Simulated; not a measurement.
# What a change does: single-point calculation on LaRu2Si2

System: LaRu2Si2 (I4/mmm, 5 atoms in the cell).
Method of run 1: DFT with PBE, PAW plane waves, no spin polarisation.

The structure is a generated one, with these elements put on the sites of a known structure type; it need not be a known phase. Text and figures count atoms from 1; the logs count them from 0 in places.

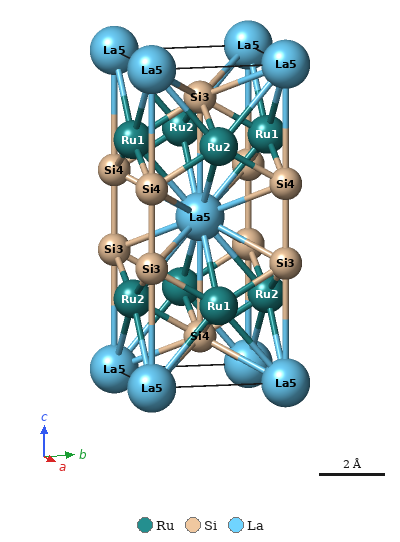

**Figure 1.** The structure (ball-and-stick view of the cell 2 times as large as that of the calculation, set on its symmetry axes, seen slightly off an axis; atoms are numbered from 1 in the order of the input).

### The input, run 1
```yaml
crystal:
  lattice:
    - [0.0, 4.302252, 0.0]
    - [4.302252, 0.0, 0.0]
    - [2.151126, 2.151126, -4.976898]
  atoms:
    - { symbol: Ru, position: [0.75, 0.25, 0.5] }
    - { symbol: Ru, position: [0.25, 0.75, 0.5] }
    - { symbol: Si, position: [0.375, 0.375, 0.25] }
    - { symbol: Si, position: [0.625, 0.625, 0.75] }
    - { symbol: La, position: [0.0, 0.0, 0.0] }
  symmetry: { tolerance: 0.0003 }
kpoints:
  mp_grid: { grid: [5, 5, 5], shift: [0, 0, 0] }
magnetization:
  spin_polarized: false
scf:
  occupations: { method: fermi_dirac }
hamiltonian:
  pseudopotentials: { kind: paw }
  xc: pbe
basis:
  ecutwfc: 420
output:
  forces: true
  stress: true
  eigenvalues: true
  write_density: true
  write_potential: true
  elf: true
  volumetric_format: npy
```

Launched with:
```bash
dft run input.yaml --threads 1 --pin off --max-ram 2560MiB --backend cpu --events-out ev --progress --plain --runs-dir out
```

Hardware: 1 thread of Intel Xeon (Granite Rapids), 176 GiB of memory available, shared host.

### Output, shortened to warnings, some set-up lines, iterations and results (run 1)
```
Basis set: ecut = 420 eV, 1777 PW (Γ), exchange–correlation on 60×60×80 points (8 copies of the dense FFT grid, shifted against one another)
Symmetry: 16 space group operations
k-points: 18 of 125
Initial density: superposition of atomic densities (neutral atoms: chi_scale 0, normalization atom), corrected by the library's trained network
[...]
SCF iter   1: F=—  HF=-19283.198144 eV  |F-HF|=—  |Δ(HF+E_count)|=         —  Δρ=1.99e-3  dr2=3.09e-3  ethr=1.77e-3  ⟨swp⟩=5.4  Hψ=2069  notcnv=0
SCF iter   2: F=—  HF=-19283.199990 eV  |F-HF|=—  |Δ(HF+E_count)|=   1.85e-3  Δρ=1.05e-3  dr2=7.24e-4  ethr=6.05e-6  ⟨swp⟩=2.1  Hψ=1173  notcnv=0
SCF iter   3: F=—  HF=-19283.200042 eV  |F-HF|=—  |Δ(HF+E_count)|=   5.21e-5  Δρ=3.16e-4  dr2=1.23e-4  ethr=1.42e-6  ⟨swp⟩=2.8  Hψ=1058  notcnv=0
SCF iter   4: F=—  HF=-19283.200041 eV  |F-HF|=—  |Δ(HF+E_count)|=   1.47e-6  Δρ=9.30e-5  dr2=1.24e-5  ethr=2.41e-7  ⟨swp⟩=2.6  Hψ=898  notcnv=0
SCF iter   5: F=—  HF=-19283.200007 eV  |F-HF|=—  |Δ(HF+E_count)|=   3.40e-5  Δρ=2.10e-5  dr2=6.02e-7  ethr=2.43e-8  ⟨swp⟩=2.6  Hψ=995  notcnv=0
SCF iter   6: F=-19283.200007 eV  HF=-19283.200007 eV  |F-HF|=4.63e-9  |Δ(HF+E_count)|=   3.49e-8  Δρ=4.41e-6  dr2=2.34e-8  ethr=1.96e-10  ⟨swp⟩=11.2  Hψ=4347  notcnv=0
SCF 1 converged in 6 iterations: F = -19283.200007 eV  dr2 = 2.34e-8
SCF converged after 6 iterations
Free energy (F): -19283.200007 eV
Harris-Foulkes:  -19283.200007 eV  (|F-HF|=4.63e-9)
Internal energy: -19283.103644 eV  (E = F + TS)
E sigma→0 (E₀):  -19283.151826 eV
Entropy (-TS):   -0.096362 eV (-19.272 meV/atom)
Fermi energy:    14.027391 eV
--- Per-component energies (eV) ---
  E_band       = -318.532981
  E_kinetic    = 1303.913356
  E_local      = -4513.921081  (includes V_loc(G=0)·N_el)
  E_nonlocal   = 833.981258
  E_hartree    = 1645.961711
  E_xc         = -631.733294
  E_vxc        = -720.692256  (∫ρ·V_xc dr)
  E_paw        = -13364.528059  (= ΣΔE_a)
  E_vpaw       = -513.732293  (= ΣTr[D̂ρ^β])
  E_aug_tail   = -0.000351  (compensation charges beyond the density's cutoff)
  E_ewald      = -4556.777184
  E_smearing   = -0.096362  (= −TS)
  E_closure    = 0.000000  (closes the sum)
  Σ components = -19283.200007   (vs F -19283.200007, Δ=0.00e0)
--- Forces (eV/Å), atoms counted from 1 ---
  atom   1  Ru     0.00000000     0.00000000     0.00000000
  atom   2  Ru     0.00000000     0.00000000    -0.00000000
  atom   3  Si     0.00000000    -0.00000000    -1.70109065
  atom   4  Si     0.00000000    -0.00000000     1.70109065
  atom   5  La    -0.00000000     0.00000000     0.00000000
  max |Σ_I F_I| component: 6.94e-18 eV/Å
--- Stress (GPa, compression-positive) ---
       -7.981499       0.000000       0.000000
        0.000000      -7.981499       0.000000
        0.000000       0.000000      -5.218642
  P = ⅓ Tr σ = -7.0605 GPa (-70.605 kbar)
```

The input of run 2 differs as follows (lines with − go, lines with + come):
```diff
-  occupations: { method: fermi_dirac }
+  occupations: { method: methfessel_paxton, width: 0.2 }
+  dispersion: d3bjatm
```

What does this change do to the results?

The total energies belong to different models, so their difference says nothing on which is more stable or more accurate. The pressure goes from −7.06 to −10.68 GPa. The number of SCF iterations is the same.

### Output, shortened to warnings, some set-up lines, iterations and results (run 2)
```
Basis set: ecut = 420 eV, 1777 PW (Γ), exchange–correlation on 60×60×80 points (8 copies of the dense FFT grid, shifted against one another)
Symmetry: 16 space group operations
k-points: 18 of 125
Initial density: superposition of atomic densities (neutral atoms: chi_scale 0, normalization atom), corrected by the library's trained network
[...]
SCF iter   1: F=—  HF=-19285.300178 eV  |F-HF|=—  |Δ(HF+E_count)|=         —  Δρ=2.22e-3  dr2=5.05e-3  ethr=1.77e-3  ⟨swp⟩=4.9  Hψ=2013  notcnv=0
SCF iter   2: F=—  HF=-19285.301852 eV  |F-HF|=—  |Δ(HF+E_count)|=   1.67e-3  S|Δr|=    0.00e0  Δρ=1.10e-3  dr2=9.09e-4  ethr=9.89e-6  ⟨swp⟩=2.2  Hψ=1145  notcnv=0
SCF iter   3: F=—  HF=-19285.301876 eV  |F-HF|=—  |Δ(HF+E_count)|=   2.39e-5  S|Δr|=    0.00e0  Δρ=3.31e-4  dr2=1.53e-4  ethr=1.78e-6  ⟨swp⟩=2.7  Hψ=1014  notcnv=0
SCF iter   4: F=—  HF=-19285.301869 eV  |F-HF|=—  |Δ(HF+E_count)|=   6.57e-6  S|Δr|=    0.00e0  Δρ=9.71e-5  dr2=1.36e-5  ethr=3.01e-7  ⟨swp⟩=2.8  Hψ=878  notcnv=0
SCF iter   5: F=—  HF=-19285.301833 eV  |F-HF|=—  |Δ(HF+E_count)|=   3.62e-5  S|Δr|=    0.00e0  Δρ=2.14e-5  dr2=5.39e-7  ethr=2.66e-8  ⟨swp⟩=2.6  Hψ=1002  notcnv=0
SCF iter   6: F=-19285.301833 eV  HF=-19285.301833 eV  |F-HF|=8.44e-10  |Δ(HF+E_count)|=   1.99e-8  S|Δr|=    0.00e0  Δρ=4.43e-6  dr2=2.03e-8  ethr=1.96e-10  ⟨swp⟩=12.0  …
SCF 1 converged in 6 iterations: F = -19285.301833 eV  dr2 = 2.03e-8
SCF converged after 6 iterations
Stability not checked: this state was not tested for a lower state beside it, because cold or Methfessel-Paxton smearing, or corrected tetrahedra, fill the levels in a way that the test cannot read (fill_not_monotonic; see scf.lower_state_search)
Free energy (F): -19285.301833 eV
Harris-Foulkes:  -19285.301833 eV  (|F-HF|=8.44e-10)
Internal energy: -19285.295499 eV  (E = F + TS)
E sigma→0 (E₀):  -19285.300250 eV
Entropy (-TS):   -0.006334 eV (-1.267 meV/atom)
Fermi energy:    14.010826 eV
--- Per-component energies (eV) ---
  E_band       = -318.449197
  E_kinetic    = 1303.914833
  E_local      = -4514.060746  (includes V_loc(G=0)·N_el)
  E_nonlocal   = 833.941243
  E_hartree    = 1646.090046
  E_xc         = -631.747948
  E_vxc        = -720.711876  (∫ρ·V_xc dr)
  E_paw        = -13364.504878  (= ΣΔE_a)
  E_vpaw       = -513.710289  (= ΣTr[D̂ρ^β])
  E_aug_tail   = -0.000351  (compensation charges beyond the density's cutoff)
  E_ewald      = -4556.777184
  E_disp       = -2.150514  (pairwise vdW)
  E_smearing   = -0.006334  (= −TS)
  E_closure    = 0.000000  (closes the sum)
  Σ components = -19285.301833   (vs F -19285.301833, Δ=0.00e0)
--- Forces (eV/Å), atoms counted from 1 ---
  atom   1  Ru     0.00000000     0.00000000     0.00000000
  atom   2  Ru     0.00000000     0.00000000    -0.00000000
  atom   3  Si     0.00000000     0.00000000    -1.72015340
  atom   4  Si     0.00000000    -0.00000000     1.72015340
  atom   5  La    -0.00000000     0.00000000     0.00000000
  max |Σ_I F_I| component: 2.22e-16 eV/Å
--- Stress (GPa, compression-positive) ---
      -11.640484       0.000000       0.000000
        0.000000     -11.640484       0.000000
        0.000000       0.000000      -8.761881
  P = ⅓ Tr σ = -10.6809 GPa (-106.809 kbar)
```

### The two runs side by side

| quantity | run 1 | run 2 |
| --- | --- | --- |
| outcome | converged | converged |
| free energy per atom (eV) | −3856.6400 | −3857.0604 |
| energy per atom, smearing taken to zero (eV) | −3856.6304 | −3857.0600 |
| pressure (GPa) | −7.06 | −10.68 |
| largest force (eV/Å) | 1.701 | 1.720 |
| SCF iterations | 6 | 6 |
| irreducible k-points | 18 | 18 |
| plane waves at Γ | 1777 | 1777 |
| wall time (shared host) | 2.2 s | 2.1 s |

For run 1: The cell is under a tension of 7.1 GPa at this level, so it is not at its equilibrium volume. For run 2: These settings are looser than, or depart from, a standard set-up, so the numbers are not reference values for this system.
